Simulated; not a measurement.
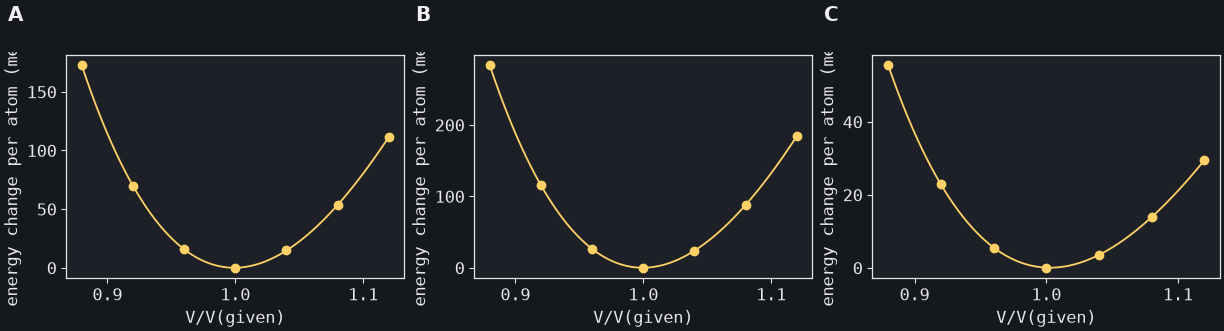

Each panel shows the energy change per atom against V/V(given) for one of these solids: Re, P6_3/mmc (No. 194), 15.5 Å³/atom; Ru, Fd-3m (No. 227), 21.2 Å³/atom; Zn, P6_3/mmc (No. 194), 19.0 Å³/atom.

How it was computed, with an electronic-structure code: plane-wave DFT, scalar-relativistic PAW made under PBE with cores redone for the functional, no dispersion; the given relaxed cell is scaled uniformly, energy at zero smearing counts from the unscaled cell, pressure at the given Fermi-Dirac smearing is positive in compression. Level: BLYP, no spin polarisation.

> Match the panels to the solids.

A is Ru (energy change per atom from 0 meV to 173 meV, V0 21.21 Å³/atom, B0 143 GPa); B is Re (energy change per atom from 0 meV to 283 meV, V0 15.52 Å³/atom, B0 323 GPa); C is Zn (energy change per atom from 0.00 meV to 55.44 meV, V0 19.07 Å³/atom, B0 46.4 GPa).

Time and hardware: 21 timed runs behind this (BLYP equation of state; inputs of 2 to 4 atoms) took 0.6 to 7.4 s of wall time each (median 4.6 s), on 2 threads of various Arm Neoverse and Intel Xeon processors. The hosts were shared, and the program was a development build.
